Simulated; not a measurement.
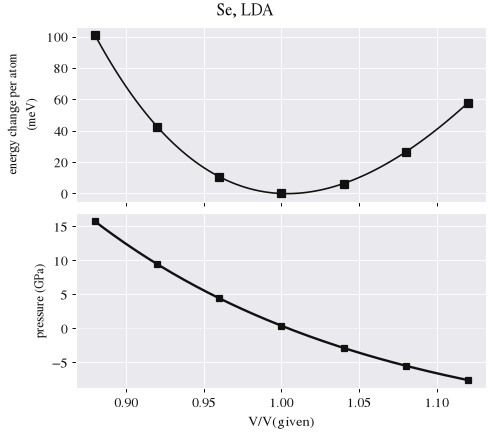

Computed with an electronic-structure code: plane-wave DFT, scalar-relativistic PAW made under PBE with cores redone for the functional, no dispersion; the given relaxed cell is scaled uniformly, energy at zero smearing counts from the unscaled cell, pressure at the given Fermi-Dirac smearing is positive in compression. Level: LDA, no spin polarisation.

```csv
setting,value
wave cutoff,420 eV
smearing width,0.1 eV
k mesh,15×15×15
```

Cell as given: a = 2.907 Å, b = 2.907 Å, c = 2.907 Å, α = 109.47°, β = 109.47°, γ = 109.47°; 1 atom.

**Figure.** Energy change per atom and pressure against V/V(given) for Se, space group Im-3m (No. 229).

V(given) is 18.91 Å³/atom.

A third-order Birch–Murnaghan fit gives V0 = 18.99 Å³/atom, B0 = 88.6 GPa and B′ = 4.4. The energy change per atom is 101 meV at V/V(given) 0.88 and 58 meV at 1.12; the lowest computed point is at V/V(given) 1.00 (0 meV), and no other minimum shows. The pressure falls from 15.74 GPa at V/V(given) 0.88 to −7.59 GPa at 1.12, and changes sign near 1.00.

Timing: 7 timed runs behind this took 0.46 to 0.67 s of wall time each (median 0.51 s), on 2 threads (processor not recorded). The program was a development build.
